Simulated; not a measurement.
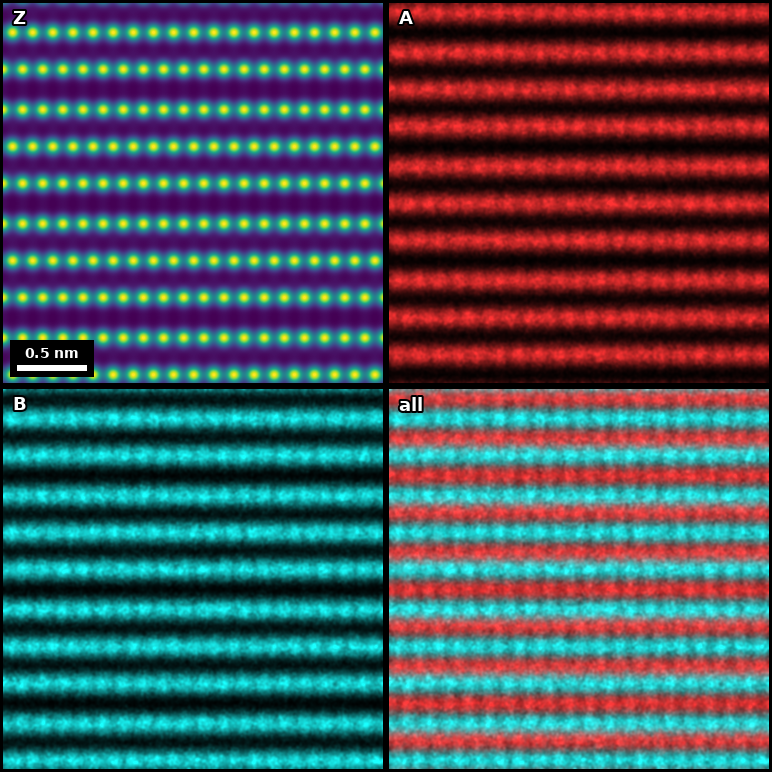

BAs (Pmmm, No. 47) along [120]. Panel Z: The image is simulated as a sum over atoms of Z^1.7, blurred by a 0.97 Å probe (no channelling). The probe carries 25 % of its weight in a tail 2.5 times as wide. The other panels are simulated element maps (the number of atoms of one element along the beam, blurred by 1.3 Å, with counting noise; each on its own scale, no channelling); the last overlays them. Model: the end point of a relaxation with DFT PBE, scalar-relativistic, plane waves, PAW; the starting structure was generated, so it need not be a known form of this composition.

```
B As
1.0
     3.23379    0.00000    0.00000
     0.00000    3.28901    0.00000
     0.00000    0.00000    8.22441
B As
3 3
Direct
  0.50000 0.50000 0.17473
  0.50000 0.50000 0.82527
  0.00000 0.00000 0.50000
  0.50000 0.00000 0.32330
  0.00000 0.50000 0.00000
  0.50000 0.00000 0.67670
```

Which element does each lettered map show?

Answer. A: B, B: As. The projected cell (1.45 × 8.22 Å, 90°) holds 6 columns: 3 of B and 3 of As. No column is shared by two of the mapped elements.

Run time: the PBE cell relaxation behind this (6 atoms in its input) took 2.5 min on one thread of Intel Xeon Platinum 8488C (Sapphire Rapids), with a peak memory of 0.7 GiB. The host was shared, so the time is rough. The program was a development build.
